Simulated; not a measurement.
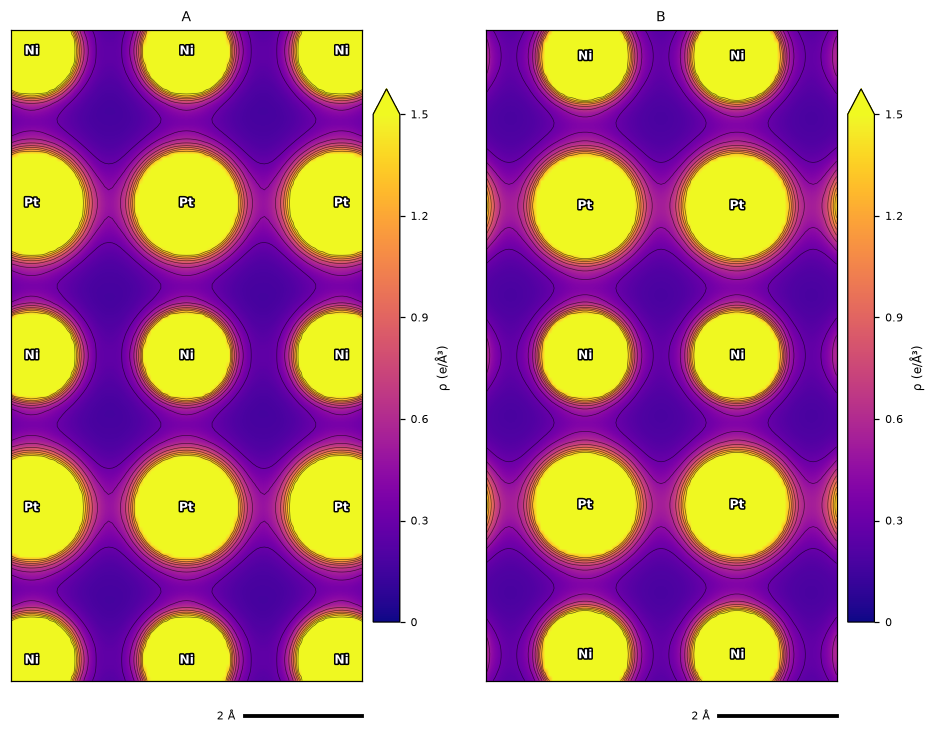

Ni₃Pt. The valence pseudo-density of two cells that differ in size and shape, on the (010) plane of each (indices in the axes of the calculation cell), at one length scale and on one colour scale; one has 11.5 and the other 12.2 Å³ an atom.

Space group Pmmm; a structure generated by program, which may or may not match a known phase; spin-polarised.

Theory: DFT PBE, scalar-relativistic, plane waves, PAW.

Core electrons are frozen (PAW), and the valence fields are smoothed inside the atomic spheres.

### Which panel shows the smaller cell, and what does the compression change?

Panel B is the smaller cell, by 6 % in volume. From the larger cell to the smaller, one Ni–Ni contact goes from 2.64 to 2.59 Å; Pt–Pt goes from 2.64 to 2.59 Å, and the density at its midpoint from 0.48 to 0.54 e/Å³; Ni–Pt goes from 2.60 to 2.55 Å, and the density at its midpoint from 0.4 to 0.43 e/Å³; the pressure goes from 0.0 to 15 GPa.

Wall time of the runs with 4 atoms in the input: PBE fixed-volume relaxation, 4.7 min; PBE cell relaxation, 11 min. They ran on 4 threads of Intel Xeon at 2.5 GHz (Skylake/Cascade Lake). This isn't a like-for-like benchmark. The hosts were shared, and the program was a development build.
